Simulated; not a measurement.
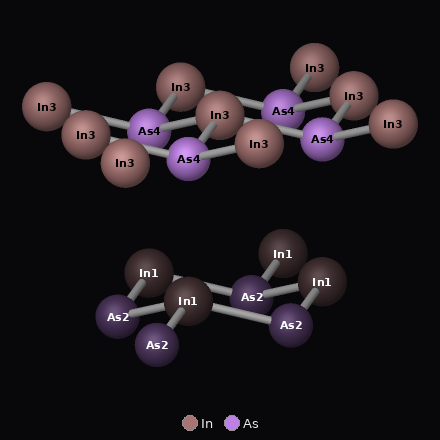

The system is a bilayer of two InAs sheets of the honeycomb type (4 atoms in the cell); the picture shows the reference structure; the lower layer is drawn fainter. The upper layer of a bilayer is slid along a line and lifted, both layers rigid. First axis: slide of the upper layer along the long diagonal of the hexagonal surface cell, from As4 above In1. Second axis: distance between the facing planes of atoms. The grid has 9 × 6 points. Points are written as (first, second). All energies are given in mJ/m² relative to the two layers apart. Computed with an electronic-structure code, DFT PBE+D3(BJ), scalar-relativistic, plane waves, PAW. Settings: cutoff 420 eV, k-mesh 6×6×1, gaussian smearing 0.05 eV, no spin polarisation.

Its coordinates:

```xyz
4
Lattice="4.3354 0.0000 0.0000 -2.1677 3.7545 0.0000 0.0000 0.0000 18.8391" Properties=species:S:1:pos:R:3 pbc="T T T"
In    0.0000    2.5030    5.1695
As    2.1677    1.2515    4.5000
In   -2.1677    3.7545    9.2791
As    0.0000    2.5030    8.6095
```

Range: slide of the upper layer along the long diagonal of the hexagonal surface cell from 0.00 to 6.67 Å; distance between the facing planes of atoms from 3.44 to 5.24 Å.

Question: What landscape does the calculation give?

Answer: The lowest grid point is at (0.00 Å, 3.44 Å), −413 mJ/m² from the two layers apart. It lies at the edge of the scanned range, so the true minimum may lie outside. The highest grid point, (2.50 Å, 5.24 Å), lies 334 mJ/m² above the lowest.

```
second ↓, first →  0.00  0.83  1.67  2.50  3.34  4.17  5.01  5.84  6.67
             5.24   −86   −84   −81   −79   −80   −82   −82   −83   −85
             4.64  −140  −134  −122  −116  −120  −126  −127  −129  −135
             4.24  −200  −186  −158  −144  −154  −168  −171  −174  −189
             3.96  −259  −236  −186  −161  −179  −203  −209  −214  −240
             3.71  −326  −290  −210  −167  −198  −238  −246  −256  −297
             3.44  −413  −359  −229  −153  −208  −274  −289  −303  −369
```

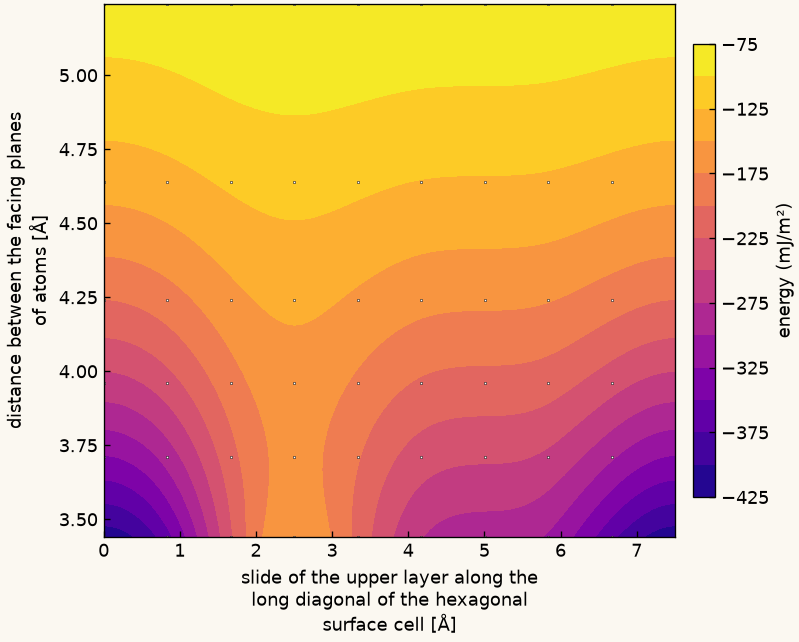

In the figure: filled contours, dots at the grid points. Between grid points the surface is interpolated.

The whole map (54 points run) took 10 min on 1 thread of Intel(R) Xeon(R) Platinum 8488C (Sapphire Rapids), with other jobs on the host.

PAW datasets: the set soft_1.
